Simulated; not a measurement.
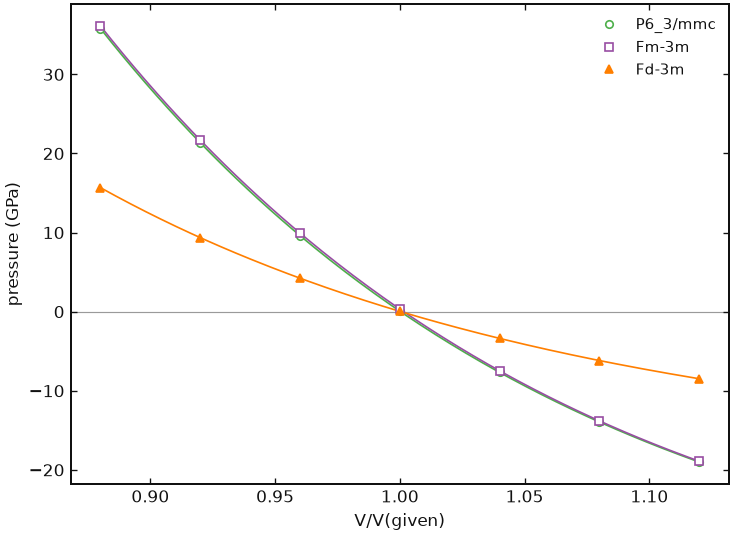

Plotted: pressure against V/V(given), with one curve for each structure, for Mo.

Computed with an electronic-structure code: plane-wave DFT, scalar-relativistic PAW made under PBE with cores redone for the functional, no dispersion; the given relaxed cell is scaled uniformly, energy at zero smearing counts from the unscaled cell, pressure at the given Fermi-Dirac smearing is positive in compression. Level: BLYP, no spin polarisation.

wave cutoff 420 eV; smearing width 0.1 eV.

Settings that differ: P6_3/mmc: k mesh 14×14×4; Fm-3m: k mesh 15×15×15; Fd-3m: k mesh 11×11×11; V(given) differs: P6_3/mmc 16.73 Å³/atom, Fm-3m 16.67 Å³/atom, Fd-3m 24.26 Å³/atom.

The numbers behind the figure:

P6_3/mmc:
```
V/V(given)  pressure (GPa)
      0.88           35.80
      0.92           21.36
      0.96            9.61
      1.00            0.06
      1.04           -7.68
      1.08          -13.95
      1.12          -19.01
```

Fm-3m:
```
V/V(given)  pressure (GPa)
      0.88           36.12
      0.92           21.70
      0.96            9.93
      1.00            0.33
      1.04           -7.48
      1.08          -13.81
      1.12          -18.91
```

Fd-3m:
```
V/V(given)  pressure (GPa)
      0.88           15.68
      0.92            9.36
      0.96            4.23
      1.00            0.04
      1.04           -3.38
      1.08           -6.18
      1.12           -8.48
```

Run times: 21 timed runs behind this (BLYP equation of state) needed 0.59 to 6.3 s of wall time each (median 0.75 s), on 2 threads of various AMD EPYC and Arm Neoverse processors. Launch command of the longest: `dft run input.yaml --threads 2 --pin off --max-ram 5120MiB --backend cpu --events-out ev --progress --plain --runs-dir out`. The hosts were shared with other jobs. The program was a development build.
